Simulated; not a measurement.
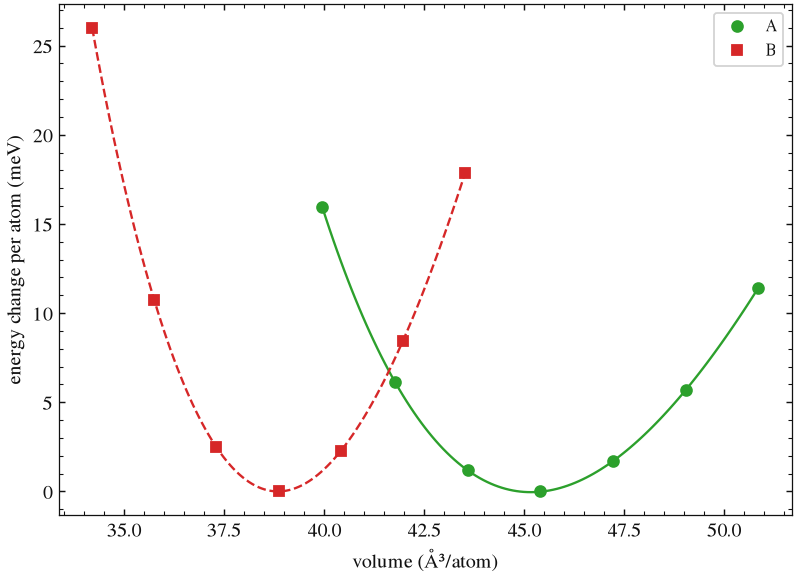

The figure compares two calculations of the energy against volume, each curve from its own zero. The first is for Mg, space group Fd-3m (No. 227).

The cell holds 2 atoms.

Method: plane-wave DFT, scalar-relativistic PAW made under PBE with cores redone for the functional, no dispersion; the given relaxed cell is scaled uniformly, energy at zero smearing counts from the unscaled cell, pressure at the given Fermi-Dirac smearing is positive in compression. Level: PBEsol, no spin polarisation.

| setting | value |
| --- | --- |
| wave cutoff | 420 eV |
| smearing width | 0.1 eV |
| k mesh | 9×9×9 |

In the second, the level changes from PBEsol to BLYP, each curve being scaled from that level's own relaxed cell.

Which of A and B is the second calculation, and what did the change do?

Answer. A. The equilibrium volume rises from 38.85 to 45.17 Å³/atom (+16 %) and the bulk modulus falls from 12.2 to 6.6 GPa (−46 %).

V0 and the bulk modulus come from third-order Birch–Murnaghan fits.

Wall times with 2 atoms in the input: PBEsol equation of state (7 runs), 1 to 1.3 s each; BLYP equation of state (7 runs), 1.1 to 1.6 s each. They ran on 2 threads (processor not recorded). This isn't a like-for-like benchmark. The program was a development build.
